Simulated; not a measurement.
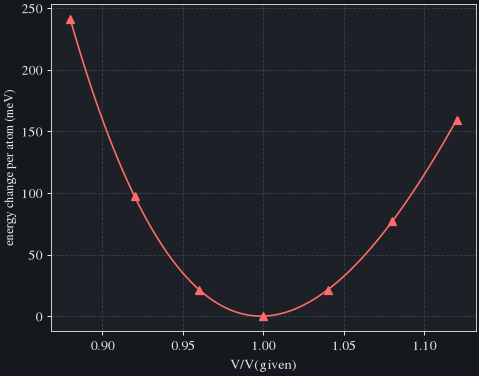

The picture above shows the energy change per atom against V/V(given).

Computed with an electronic-structure code: plane-wave DFT, scalar-relativistic PAW made under PBE with cores redone for the functional, no dispersion; the given relaxed cell is scaled uniformly, energy at zero smearing counts from the unscaled cell, pressure at the given Fermi-Dirac smearing is positive in compression. Level: PBEsol, no spin polarisation.

Q: For which of these solids was it computed?
A. Tl, Fm-3m (No. 225), 28.4 Å³/atom
B. Na, P6_3/mmc (No. 194), 36.4 Å³/atom
C. Ru, Im-3m (No. 229), 13.8 Å³/atom

A: C, Ru: energy change per atom from 0 meV to 241 meV, V0 13.74 Å³/atom, B0 313 GPa. The others give: Tl, energy change per atom from 0.00 meV to 59.96 meV, V0 28.37 Å³/atom, B0 37.4 GPa; Na, energy change per atom from 0.00 meV to 15.65 meV, V0 36.41 Å³/atom, B0 7.83 GPa.

Cost: 21 timed runs behind this (PBEsol equation of state) needed 0.63 to 1.5 s of wall time each (median 0.9 s), on 2 threads of various Intel Xeon processors. The hosts were shared, so the times are rough. The program was a development build.
